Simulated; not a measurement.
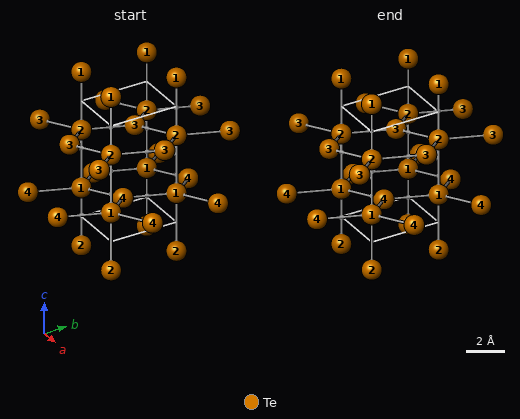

The structure of a crystal of Te (built on the graphite_194 type) (coarse preliminary run) before (left) and after (right) a relaxation, at one scale.

Style: ball-and-stick. Shown: the cell of the calculation, slightly off an axis.

Case: graphite type (P6_3/mmc, No. 194).

Theory: DFT PBE, scalar-relativistic, plane waves, PAW.

Input file:
```yaml
crystal:
  lattice:
    - [5.1825814686, 0.0, 0.0]
    - [-2.5912907343, 4.488247209, 0.0]
    - [0.0, 0.0, 6.3975202679]
  atoms:
    - { symbol: Te, position: [0.0, 0.0, 0.25] }
    - { symbol: Te, position: [0.0, 0.0, 0.75] }
    - { symbol: Te, position: [0.3333333333, 0.6666666667, 0.75] }
    - { symbol: Te, position: [0.6666666667, 0.3333333333, 0.25] }
basis:
  ecutwfc: 420
kpoints:
  mp_grid: { grid: [6, 6, 4] }
hamiltonian:
  xc: pbe
scf:
  occupations: { method: gaussian, width: 0.1 }
  lower_state_search: "off"
output:
  forces: true
  stress: true
  eigenvalues: true
relax:
  adjacent_minimum: "off"
  f_tol: 0.04
  max_steps: 70
  cell: { stress_tol: 0.4 }
```

> Describe what moved and what it gained.

No atom moves by more than 0.005 Å relative to the cell. The drawn cell changes as follows: a = b 5.183 → 5.299 Å (+2.2 %), c 6.398 → 6.103 Å (−4.6 %); the volume changes by −0.3 %. Some distances before and after: Te1–Te2 3.199 → 3.051 Å, Te1–Te4 2.992 → 3.059 Å. The space group stays P6_3/mmc (No. 194). After 2 accepted moves (4 points after the start) the energy has fallen by 23.3 meV per atom. All forces vanish by symmetry, so only the cell relaxes. Pressure: 0.71 GPa at the start and −0.02 GPa at the end. The line search rejected the trial step at point 2 of the run, counted from 0. The SCF was repeated once at an unchanged geometry on a basis and grid sized afresh for the cell, which shifted the energy by less than 0.05 meV per atom at most. The run took roughly 19 core-seconds on a shared host.
